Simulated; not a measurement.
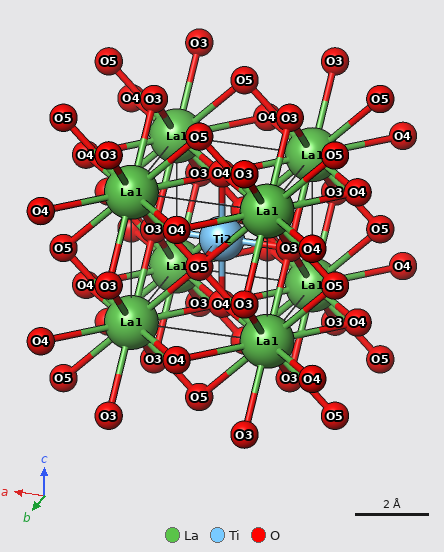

This is a crystal of LaTiO$_{3}$ (built on the perovskite type). Style: ball-and-stick. Shown: the cell of the calculation, from a free direction.

Level of theory: DFT PBE, scalar-relativistic, plane waves, PAW. Set-up: plane-wave cutoff 420 eV; k-point mesh 8 × 8 × 8; occupations gaussian; smearing width 0.05 eV; collinear spin.

The variant: The cell is strained by +0.5 % along [0 1 −1], −0.5 % along [0 1 1], none along the third axis (volume 0.0 %), the atoms keeping their fractional coordinates. No relaxation follows.

Question: What is the effect?

Answer: Some distances before and after: La–O 2.796 → 2.782 to 2.810 Å. The space group (tolerance 0.01 Å) goes from Pm-3m (No. 221) to Cmmm (No. 65). The energy changes by less than 1 meV per atom. Pressure: 0.0 GPa before, 0.0 GPa after. The principal stresses (compression positive) are 0.3 GPa along [0 1 1], −0.3 GPa along [0 1 −1], none along the third axis. All forces vanish by symmetry.

Of two timed runs behind this (PBE single point; inputs of 5 atoms), the shorter needed 4 s of wall time and the longer 9.8 s, on 4 threads of AMD EPYC 7R43 (Zen 3). The hosts were shared, so the times are rough. The program was a development build.
